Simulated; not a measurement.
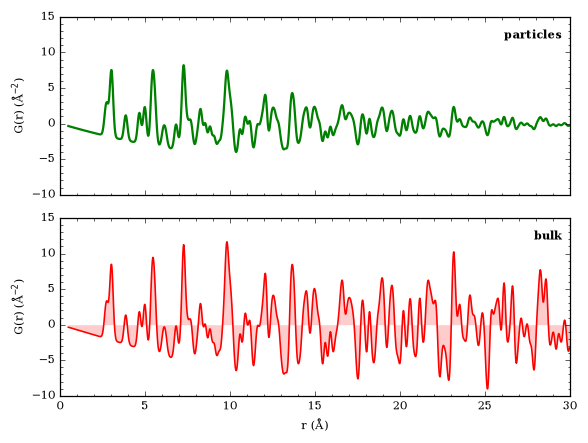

Computed X-ray G(r), with each pair weighted by the product of the atomic numbers (X-ray weights at Q = 0) and a uniform peak width σ = 0.10 Å, for spherical particles of Ag with the bulk structure: the bulk G(r) is multiplied by the envelope of a sphere of diameter D, 1 − 3r/2D + r³/2D³, with no surface relaxation. The number density is 0.0566 atoms per Å³. It is based on the geometry relaxed with DFT, r2SCAN, plane waves (500 eV) with PAW, scalar-relativistic; the starting structure was generated, so it need not be a known form of this composition.

### Estimate the particle diameter.

About 40 Å: the amplitude is half of the bulk value at r ≈ 13.9 Å.

### Roughly how many atoms does one particle hold?

About 1900 (number density 0.0566 Å⁻³ times πD³/6).

The r2SCAN relaxation behind this (3 atoms in its input) took 68 s of wall time on one thread of Intel Xeon Platinum 8259CL (Skylake/Cascade Lake). The host was shared with other jobs. The program was a development build.
